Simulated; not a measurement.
Given this structure:

Space group P2_1/c (No. 14). a = 5.218 Å, b = 5.287 Å, c = 5.388 Å, α = 90.00°, β = 99.35°, γ = 90.00°
```
atom  site  symmetry       x       y       z
  Hf    4e         1  0.2743  0.0444  0.2091
   O    4e         1  0.4532  0.7576  0.4725
   O    4e         1  0.0658  0.3264  0.3518
```

Q: Before looking at a picture, describe the arrangement of atoms.

A: Its composition is HfO$_{2}$. Space group: P2_1/c (No. 14). Lattice: primitive monoclinic. The cell comprises 4 formula units: 4 Hf, 8 O. Each Hf has seven O at 2.07 to 2.33 Å. O takes two kinds of site: 4e with four Hf in a distorted tetrahedral arrangement at 2.17 to 2.33 Å; 4e with three Hf at 2.07 to 2.16 Å. Some metal-metal contacts may not be counted. The bonds build a three-dimensional framework.

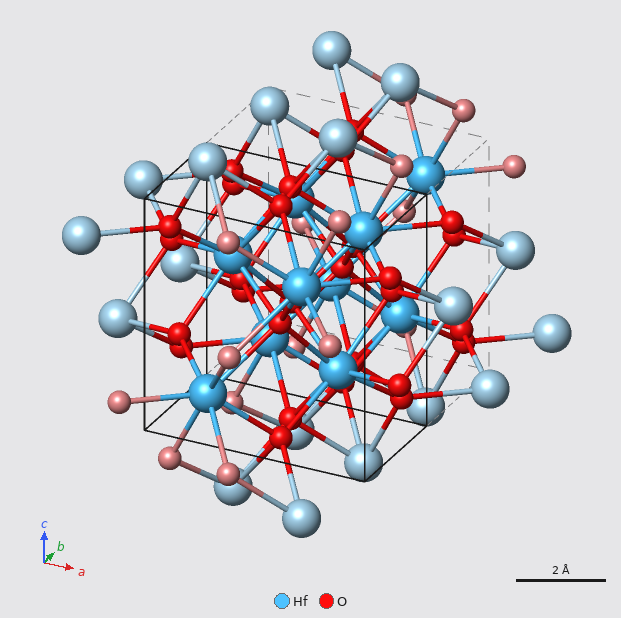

An orthographic ball-and-stick view of the structure, slightly off an axis. The structure is repeated 1×2×1 times; solid lines mark one conventional unit cell. Bonded atoms from the next cells complete the picture, in fainter colours. Colours: hafnium blue, oxygen red.

Provenance: a structure as deposited in the Crystallography Open Database. The cell was then strained or its atoms displaced on purpose. The atoms were relaxed in a fixed cell with DFT, PBE, plane-wave PAW, scalar-relativistic, frozen cores.

At this level of theory the cell isn't at rest (stretched, at -6 GPa), so its distances can differ from those at equilibrium, the more so the softer the solid.

The run behind this (12 atoms in its input) took 58 s (wall time) on 4 threads of Intel Xeon Platinum 8375C (Ice Lake), with a peak memory of 1.3 GiB. The command was `dft run input.yaml --threads 4 --pin off --max-ram 8192MiB --backend cpu --events-out ev --progress --plain --runs-dir out`. The host was shared with other jobs. The program was a development build.
